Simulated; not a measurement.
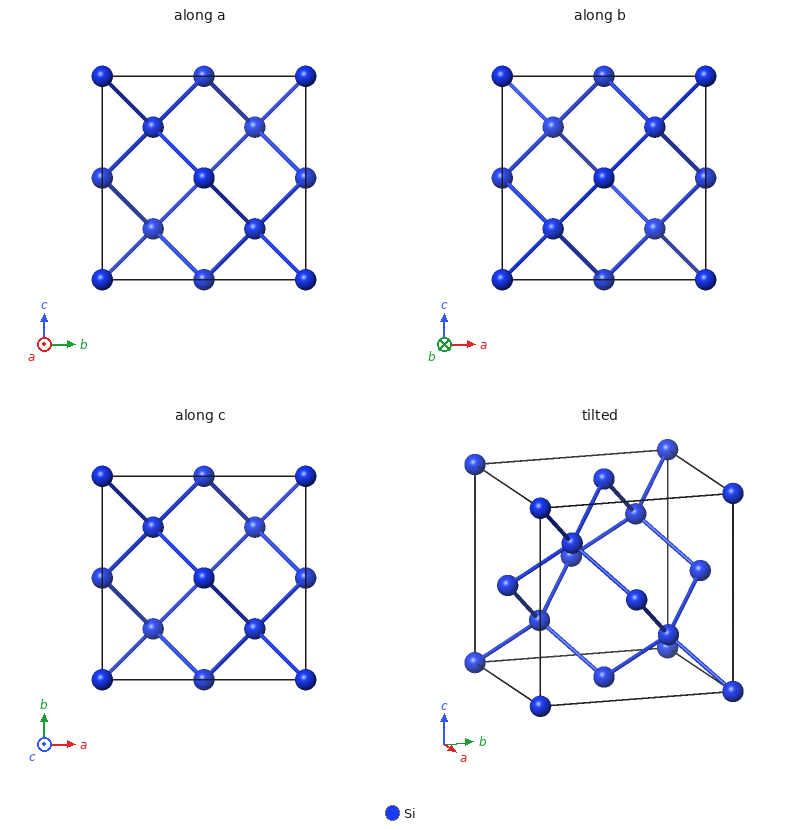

Ball-and-stick drawing of the structure, looking along the a axis, along the b axis, along the c axis and slightly off an axis. Thin lines show the conventional unit cell, with boundary atoms drawn in all their periodic places.

Lattice parameters: a = 5.470 Å, b = 5.470 Å, c = 5.470 Å, α = 90.00°, β = 90.00°, γ = 90.00°.

### Write down what is shown as a table of Wyckoff sites.

Space group Fd-3m:1 (No. 227).
```csv
atom,site,x,y,z
Si,8a,0.2500,0.7500,0.7500
```

The initial geometry was a structure type filled with this element by a generator (whether the element takes this form wasn't checked). What is shown is the relaxed result from DFT PBE, scalar-relativistic, plane waves, PAW.

The PBE cell relaxation behind this (2 atoms in its input) took 2.5 s on one thread of Arm Neoverse V1, with a peak memory of 0.27 GiB. The host was shared with other jobs. The program was a development build.
